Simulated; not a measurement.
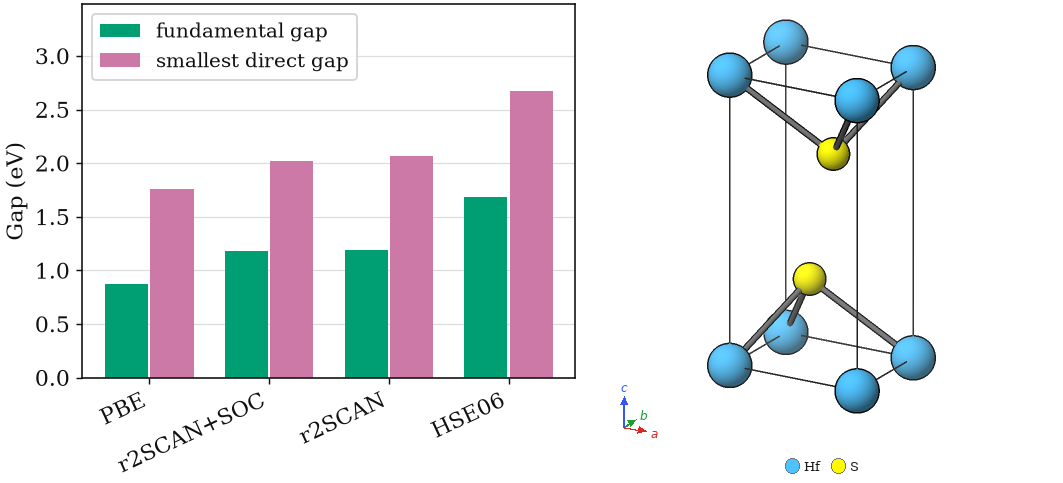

Gaps of HfS₂, space group P-3m1, 3 atoms in the cell, 1T (CdI2) bulk type, uniaxial (z) strain −3.0%, at several levels of theory on one cell (plane waves and PAW; edges over the mesh and the special points).

Question: How does the gap depend on the level, and does its kind change?

Answer: In rising order: PBE 0.88 eV, r2SCAN+SOC 1.18 eV, r2SCAN 1.19 eV and HSE06 1.68 eV. It is indirect at every level.

Run times: 4 timed runs behind this took 2.2 to 39 s of wall time each, on 2 threads of AMD EPYC 7R13 (Zen 3), plus one NVIDIA H100 GPU for 2 of the runs. Shared hosts; development build.
